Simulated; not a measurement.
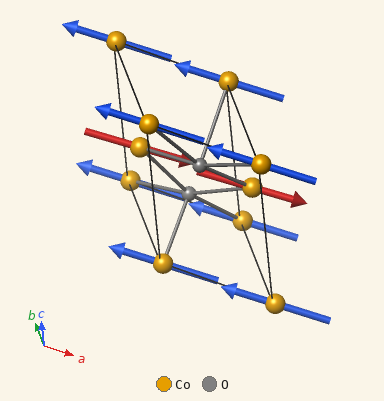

Ball-and-stick representation of a periodic structure, projected from a general direction. One cell (the run's own, in a reduced setting) is outlined, and atoms on its boundary appear in each equivalent place. Arrows are the site magnetic moments above 0.25 μB (those induced on non-metal atoms are left out); longer means larger, in their computed directions (spin part only); red points roughly along the largest moment (counted as +), blue roughly against it and purple across it.

This is a metastable state, 2 meV/atom above the lowest found for CoO. All computed values are from the program, DFT, PAW plane waves, PBE, spin-orbit. Settings: plane-wave cutoff 420 eV, k-points about 0.36 Å⁻¹ apart, Gaussian smearing of 0.079 eV, spinor wavefunctions.

Q: What do the arrows say about the order?

A: Antiferromagnetic (within this cell). Site moments: 1 Co +2.3 μB and 1 Co −2.3 μB. The net spin moment of the whole cell is 0.1 μB.

This is a known structure type with the cell strained and the atoms shaken on purpose, not relaxed. A calculation with the program used it as input.

At this level of theory the cell isn't at rest (stretched, at -4 GPa and force components up to 1.3 eV/Å), so its distances can differ from those at equilibrium, the more so the softer the solid, and its magnetic state may change on relaxation.

Run time: the run behind this (4 atoms in its input) took 4.7 min on 2 threads (processor not recorded). The program was a development build.
